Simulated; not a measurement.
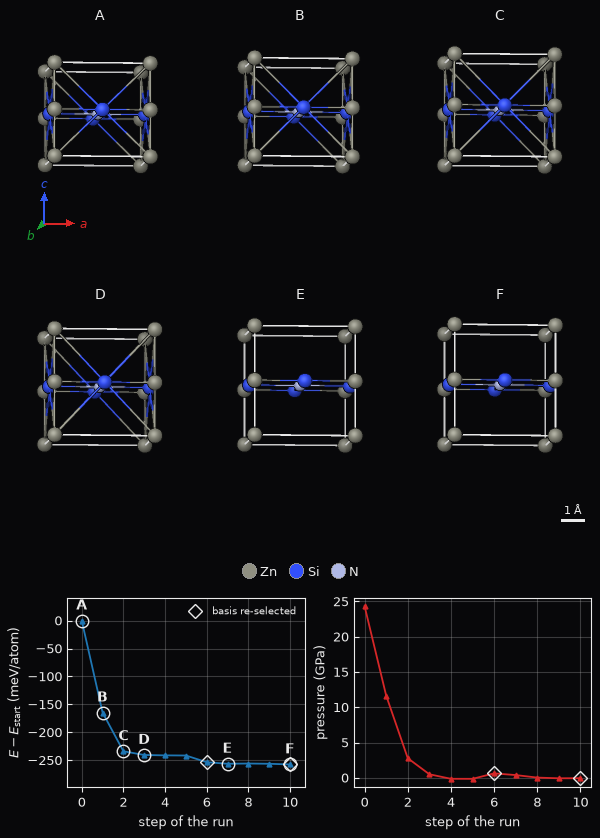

Frames of a relaxation of crystalline Zn2Si2N (a generated structure, set up in P4/mmm) (coarse preliminary run), marked on the history of the run. A ball-and-stick model of the cell of the calculation, seen from a free direction.

Computed with DFT PBE, scalar-relativistic, plane waves, PAW. Set-up: plane-wave cutoff 420 eV; k-point mesh 4 × 4 × 4; occupations gaussian; smearing width 0.1 eV; no spin polarisation; cell and atoms relaxed; force threshold 0.04 eV/Å; at most 70 steps.

What happens along the run?

Answer. The atoms keep their places relative to the cell (all moves are under 0.005 Å). Cell: a = b 4.237 → 4.463 Å (+5.3 %), c 4.134 → 4.888 Å (+18.2 %). Volume +31.2 %. Some distances before and after: Zn–Zn 2.067 → 2.444 Å, Si–Zn 2.960 → 3.310 Å, Si–Zn 2.119 → 2.232 Å, N–Si 2.119 → 2.232 Å. The space group stays P4/mmm (No. 123). Over 8 accepted moves (10 points after the start) the energy falls by 258 meV per atom. All forces vanish by symmetry, so only the cell relaxes. Pressure: 24.33 GPa at the start and −0.06 GPa at the end. At 2 points the geometry stayed and the basis and grid were re-selected for the new cell (energy shift of 12.0 meV per atom at most each time). The run took 17 s on 1 thread of Intel(R) Xeon(R) 6975P-C (Granite Rapids), with other jobs on the host, peak memory 0.44 GiB. Energy changes below include the shifts from bases selected anew. From step 0 to 1: volume +9.5 %, energy −165 meV per atom. From step 1 to 2: volume +9.4 %, energy −69.3 meV per atom. From step 2 to 3: volume +4.3 %, energy −6.7 meV per atom. From step 3 to 7: volume +3.4 %, energy −15.7 meV per atom. From step 7 to 10: volume +1.5 %, energy −1.2 meV per atom.

```json
{"step": "0", "E − E(0), meV/atom": "0.00", "pressure, GPa": "24.33", "volume, Å³/atom": "14.845", "note": ""}
{"step": "1", "E − E(0), meV/atom": "-164.62", "pressure, GPa": "11.65", "volume, Å³/atom": "16.260", "note": ""}
{"step": "2", "E − E(0), meV/atom": "-233.91", "pressure, GPa": "2.78", "volume, Å³/atom": "17.785", "note": ""}
{"step": "3", "E − E(0), meV/atom": "-240.59", "pressure, GPa": "0.50", "volume, Å³/atom": "18.558", "note": ""}
{"step": "4", "E − E(0), meV/atom": "-241.27", "pressure, GPa": "-0.14", "volume, Å³/atom": "18.623", "note": ""}
{"step": "5", "E − E(0), meV/atom": "-241.50", "pressure, GPa": "-0.15", "volume, Å³/atom": "18.561", "note": ""}
{"step": "6", "E − E(0), meV/atom": "-253.54", "pressure, GPa": "0.62", "volume, Å³/atom": "18.561", "note": "same geometry, new basis"}
{"step": "7", "E − E(0), meV/atom": "-256.29", "pressure, GPa": "0.38", "volume, Å³/atom": "19.188", "note": ""}
{"step": "8", "E − E(0), meV/atom": "-255.85", "pressure, GPa": "0.03", "volume, Å³/atom": "19.558", "note": ""}
{"step": "9", "E − E(0), meV/atom": "-256.30", "pressure, GPa": "-0.07", "volume, Å³/atom": "19.478", "note": ""}
{"step": "10", "E − E(0), meV/atom": "-257.51", "pressure, GPa": "-0.06", "volume, Å³/atom": "19.478", "note": "same geometry, new basis"}
```

Limits of the set-up: the k-point mesh may be coarse for a cell with partly filled bands.
